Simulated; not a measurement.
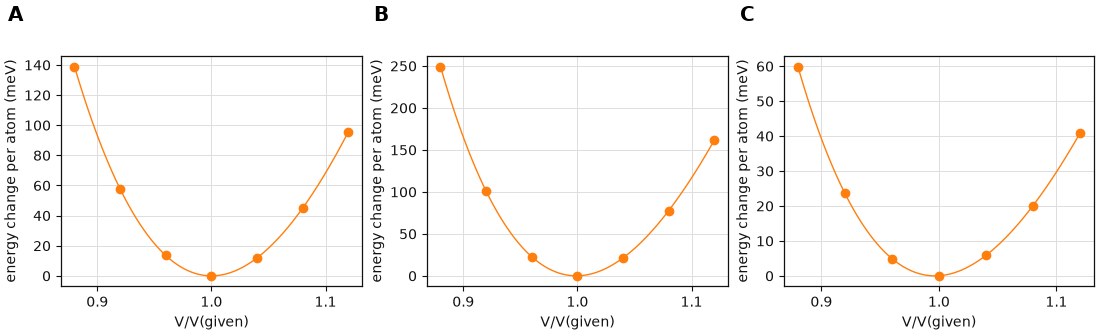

Each panel shows the energy change per atom against V/V(given) for one of these solids: C, Fd-3m (No. 227), 5.6 Å³/atom; Ga, Fd-3m (No. 227), 24.1 Å³/atom; Ru, P6/mmm (No. 191), 13.8 Å³/atom.

Method: plane-wave DFT, scalar-relativistic PAW made under PBE with cores redone for the functional, no dispersion; the given relaxed cell is scaled uniformly, energy at zero smearing counts from the unscaled cell, pressure at the given Fermi-Dirac smearing is positive in compression. Level: r2SCAN, no spin polarisation.

**Which panel belongs to which solid?**

A is C (energy change per atom from 0 meV to 139 meV, V0 5.641 Å³/atom, B0 450 GPa); B is Ru (energy change per atom from 0 meV to 249 meV, V0 13.82 Å³/atom, B0 319 GPa); C is Ga (energy change per atom from 0.00 meV to 59.90 meV, V0 24.02 Å³/atom, B0 45.2 GPa).

Run times: 21 timed runs behind this (r2SCAN equation of state; inputs of 2 to 3 atoms) took 1.5 to 30 s of wall time each (median 11 s), on one thread of Intel Xeon Platinum 8259CL (Skylake/Cascade Lake). The hosts were shared, so the times are rough. The program was a development build.
